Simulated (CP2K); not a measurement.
**Single-point calculation, with input and output: GaN**

System: GaN (F-43m, 2 atoms in the cell).
Method: with the settings of its input (CP2K 2026.2).

The structure was built on a prototype by a generator. The run did not end well. The geometry comes from this level: r2SCAN.

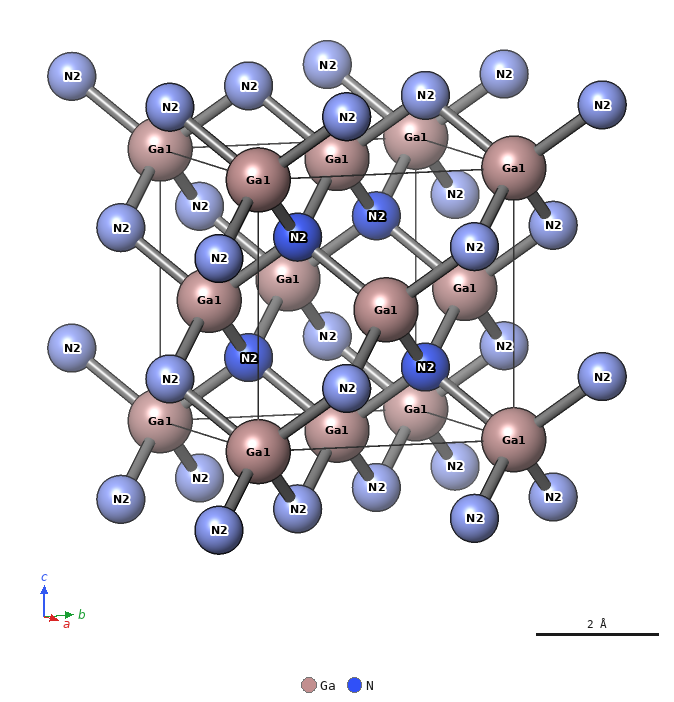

The structure (ball-and-stick view of the cell 4 times as large as that of the calculation, set on its symmetry axes, seen slightly off an axis; neighbours outside the cell are drawn fainter; atoms are numbered from 1 in the order of the input). Near neighbours in the crystal (not all of them lie inside the picture): Ga has 4 N at 1.95 Å; N has 4 Ga at 1.95 Å.

Input file:
```
&GLOBAL
 PROJECT run
 RUN_TYPE ENERGY_FORCE
 PRINT_LEVEL LOW
&END GLOBAL
&FORCE_EVAL
 METHOD QS
 STRESS_TENSOR ANALYTICAL
 &DFT
  BASIS_SET_FILE_NAME BASIS_MOLOPT
  POTENTIAL_FILE_NAME GTH_POTENTIALS
  &QS
   EXTRAPOLATION USE_GUESS
  &END QS
  &MGRID
   CUTOFF 500
   REL_CUTOFF 50
  &END MGRID
  &XC
   &XC_FUNCTIONAL PBE
   &END XC_FUNCTIONAL
  &END XC
  &KPOINTS
   SCHEME MONKHORST-PACK 5 5 5
   SYMMETRY F
   FULL_GRID F
  &END KPOINTS
  &SCF
   ADDED_MOS 8
   EPS_SCF 1e-6
   MAX_SCF 2
   &DIAGONALIZATION
   &END DIAGONALIZATION
   &MIXING
    METHOD BROYDEN_MIXING
    ALPHA 0.3
   &END MIXING
   &SMEAR
    METHOD FERMI_DIRAC
    ELECTRONIC_TEMPERATURE [K] 232
   &END SMEAR
   &PRINT
    &ITERATION_INFO
    &END ITERATION_INFO
   &END PRINT
  &END SCF
  &PRINT
   &BAND_STRUCTURE
    FILE_NAME bands.bs
    ADDED_MOS 6
    &KPOINT_SET
     UNITS B_VECTOR
     SPECIAL_POINT 0.00000000 0.00000000 0.00000000
     NPOINTS 0
    &END KPOINT_SET
    &KPOINT_SET
     UNITS B_VECTOR
     SPECIAL_POINT -0.50000000 -0.50000000 0.00000000
     NPOINTS 0
    &END KPOINT_SET
    &KPOINT_SET
     UNITS B_VECTOR
     SPECIAL_POINT -0.37500000 -0.37500000 0.25000000
     NPOINTS 0
    &END KPOINT_SET
    &KPOINT_SET
     UNITS B_VECTOR
     SPECIAL_POINT -0.37500000 0.00000000 0.37500000
     NPOINTS 0
    &END KPOINT_SET
    &KPOINT_SET
     UNITS B_VECTOR
     SPECIAL_POINT 0.00000000 0.00000000 0.50000000
     NPOINTS 0
    &END KPOINT_SET
    &KPOINT_SET
     UNITS B_VECTOR
     SPECIAL_POINT -0.50000000 -0.25000000 0.25000000
     NPOINTS 0
    &END KPOINT_SET
   &END BAND_STRUCTURE
  &END PRINT
 &END DFT
 &SUBSYS
  &CELL
   A 3.18049919 0.00000000 0.00000000
   B 1.59024960 2.75439310 0.00000000
   C 1.59024960 0.91813103 2.59686671
  &END CELL
  &COORD
   SCALED
   Ga -0.00000000 0.00000000 0.00000000
   N 0.25000000 0.25000000 0.25000000
  &END COORD
  &KIND Ga
   BASIS_SET SZV-MOLOPT-SR-GTH
   POTENTIAL GTH-PBE
  &END KIND
  &KIND N
   BASIS_SET SZV-MOLOPT-SR-GTH
   POTENTIAL GTH-PBE
  &END KIND
 &END SUBSYS
 &PRINT
  &STRESS_TENSOR
  &END STRESS_TENSOR
  &FORCES
  &END FORCES
 &END PRINT
&END FORCE_EVAL
```

Command:
```bash
cp2k.psmp -i run.inp
```

Output:
```
qgd2u6

 CP2K| version string:                                       CP2K version 2026.2
 CP2K|            td4 dftd4_v4_2 s_dftd3 mctc-lib tblite sirius libvori libbqb l
 CP2K|            libvdwxc hdf5 trexio greenx
 CP2K| Input file name                                                   run.inp

 GLOBAL| Force Environment number                                              1
 GLOBAL| Cholesky decomposition library                                ScaLAPACK
 GLOBAL| Direct generalized diagonalization requested                          F
 GLOBAL| Matrix multiplication library                                 ScaLAPACK

 GENERATE|  Preliminary Number of Bonds generated:                             0
 GENERATE|  Achieved consistency in connectivity generation.

 *******************************************************************************
 *******************************************************************************
 **                                                                           **
 **     #####                         ##              ##                      **
 **    ##   ##            ##          ##              ##                      **
 **   ##     ##                       ##            ######                    **
 **   ##     ##  ##   ##  ##   #####  ##  ##   ####   ##    #####    #####    **
 **   ##     ##  ##   ##  ##  ##      ## ##   ##      ##   ##   ##  ##   ##   **
 **   ##  ## ##  ##   ##  ##  ##      ####     ###    ##   ######   ######    **
 **    ##  ###   ##   ##  ##  ##      ## ##      ##   ##   ##       ##        **
 **     #######   #####   ##   #####  ##  ##  ####    ##    #####   ##        **
 **           ##                                                    ##        **
 **                                                                           **
 **                                                ... make the atoms dance   **
 **                                                                           **
 **                      J. Chem. Phys. 152, 194103 (2020)                    **
 **                                                                           **
 *******************************************************************************

 *** available. The full set of unoccupied MOs will be used. Use           ***
 *** 'ADDED_MOS -1' to always use all available MOs and to get rid of this ***
 *** warning.                                                              ***

 TOTAL NUMBERS AND MAXIMUM NUMBERS

  Total number of            - Atomic kinds:                                   2
                             - Atoms:                                          2
                             - Shell sets:                                     2
                             - Shells:                                         5
                             - Primitive Cartesian functions:                 11
                             - Cartesian basis functions:                     14
                             - Spherical basis functions:                     13

  Maximum angular momentum of- Orbital basis functions:                        2
                             - Local part of the GTH pseudopotential:          2
                             - Non-local part of the GTH pseudopotential:      4

 SCF PARAMETERS         Density guess:                                    ATOMIC
                        --------------------------------------------------------
                        max_scf:                                               2
                        max_scf_history:                                       0
                        max_diis:                                              4
                        --------------------------------------------------------
                        eps_scf:                                        1.00E-06
                        eps_scf_history:                                0.00E+00
                        eps_diis:                                       1.00E-01
                        eps_eigval:                                     1.00E-05
                        --------------------------------------------------------
                        level_shift [a.u.]:                             0.000000
                        added MOs                                         4    0
                        --------------------------------------------------------
                        Mixing method:                            BROYDEN_MIXING
                                                charge density mixing in g-space
                        --------------------------------------------------------
                        Smear method:                                FERMI_DIRAC
                        Electronic temperature [K]:                        232.0
                        Electronic temperature [a.u.]:                  7.35E-04
                        Accuracy threshold:                             1.00E-10
                        --------------------------------------------------------
                        No outer SCF

 Extrapolation method: initial_guess

 Number of electrons:                                                         18
 Number of occupied orbitals:                                                  9
 Number of molecular orbitals:                                                13

 Number of orbital functions:                                                 13
 Number of independent orbital functions:                                     13

 SCF WAVEFUNCTION OPTIMIZATION

  ------------------------------------------------------------------------------
     1 NoMix/Diag. 0.30E+00    0.3     1.38934860       -84.5198509111 -8.45E+01
     2 Broy./Diag. 0.30E+00    0.4     0.17044885       -83.9073892592  6.12E-01

  Leaving inner SCF loop after reaching     2 steps.

  Electronic density on regular grids:        -17.9999999087        0.0000000913
  Core density on regular grids:               17.9999999988       -0.0000000012
  Total charge density on r-space grids:        0.0000000901
  Total charge density g-space grids:           0.0000000901

  Overlap energy of the core charge distribution:               0.00000000567986
  Self energy of the core charge distribution:               -122.14453681889931
  Core Hamiltonian energy:                                     37.79003749452601
  Hartree energy:                                              13.30766099033565
  Exchange-correlation energy:                                -12.86055093081256
  Electronic entropic energy:                                  -0.00000000000000
  Fermi energy:                                                 0.27124433000523

  Total energy:                                               -83.90738925917034
  Total energy (extrapolated to T->0):                        -83.90738925917034

 *******************************************************************************
 *   ___                                                                       *
 *  /   \                                                                      *
 * [ABORT]                                                                     *
 *  \___/     SCF run NOT converged. To continue the calculation regardless,   *
 *    |             please set the keyword IGNORE_CONVERGENCE_FAILURE.         *
 *  O/|                                                                        *
 * /| |                                                                        *
 *******************************************************************************

 ===== Routine Calling Stack =====

            4 scf_env_do_scf
            3 qs_energies
            2 qs_forces
            1 CP2K
--------------------------------------------------------------------------
MPI_ABORT was invoked on rank 0 in communicator MPI_COMM_WORLD
  Proc: [[47008,0],0]
  Errorcode: 1

NOTE: invoking MPI_ABORT causes Open MPI to kill all MPI processes.
You may or may not see output from other processes, depending on
exactly when Open MPI kills them.
--------------------------------------------------------------------------
```

What the run reported:

- outcome: not converged
- space group (tolerance 0.01 Å): F-43m (216)
- hardware: 2 threads of Intel Xeon (Granite Rapids), 32 GiB of memory available, shared host
- wall time: 2.1 s (CPU time 3.1 s)
- peak memory: 0.23 GiB

What went wrong:

Some settings of this run were drawn to be unusual or wrong. The run did not converge. Its last values aren't those of a finished run.
